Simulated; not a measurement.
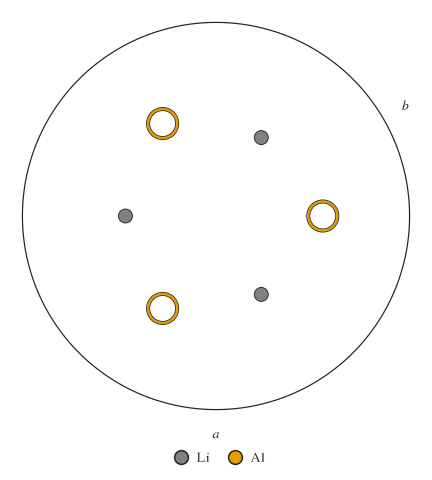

Directions from one oxygen atom at (1/3, 2/3, 0.905) to its bonded neighbours, in stereographic projection down c (filled: above the plane of the page or in it, open: below). Crystal: LiAlO2, the geometry relaxed with the program, DFT, PBE, plane waves, PAW; the starting structure was generated, so it need not be a known form of this composition. Symmetry computed with spglib at a tolerance of 0.002 Å; standard conventional cell.

Neighbours are counted up to 2.37 Å for Li, 2.28 Å for Al.

```yaml
crystal:
  lattice:
    - [2.82558, 0.00000, 0.00000]
    - [-1.41279, 2.44702, 0.00000]
    - [0.00000, 0.00000, 14.34910]
  atoms:
    - { symbol: Li, position: [0.00000, 0.00000, 0.00000] }
    - { symbol: Al, position: [0.66667, 0.33333, 0.83333] }
    - { symbol: O, position: [0.33333, 0.66667, 0.90507] }
    - { symbol: O, position: [0.00000, 0.00000, 0.76160] }
    - { symbol: Li, position: [0.66667, 0.33333, 0.33333] }
    - { symbol: Al, position: [0.33333, 0.66667, 0.16667] }
    - { symbol: O, position: [0.00000, 0.00000, 0.23840] }
    - { symbol: O, position: [0.66667, 0.33333, 0.09493] }
    - { symbol: Li, position: [0.33333, 0.66667, 0.66667] }
    - { symbol: Al, position: [0.00000, 0.00000, 0.50000] }
    - { symbol: O, position: [0.66667, 0.33333, 0.57173] }
    - { symbol: O, position: [0.33333, 0.66667, 0.42827] }
```

How many neighbours are there, and at what angles?

Answer. 6: 3 Al at 1.93 Å, 3 Li at 2.13 Å. Angles between bonds: 83° (3×), 91° (6×), 94° (3×), 172° (3×).

What is the site's symmetry in the crystal?

Answer. Point group 3m (C3v), order 6: one threefold axis, three mirror planes. In R-3m, No. 166, hexagonal axes this is Wyckoff position 6c.

The PBE relaxation behind this (4 atoms in its input) took 39 s on 2 threads of Arm Neoverse N1. Launch command: `dft run input.yaml --threads 2 --pin off --max-ram 2211MiB --backend cpu --events-out ev --progress --plain --runs-dir out`. The host was shared, so the time is rough. The program was a development build.
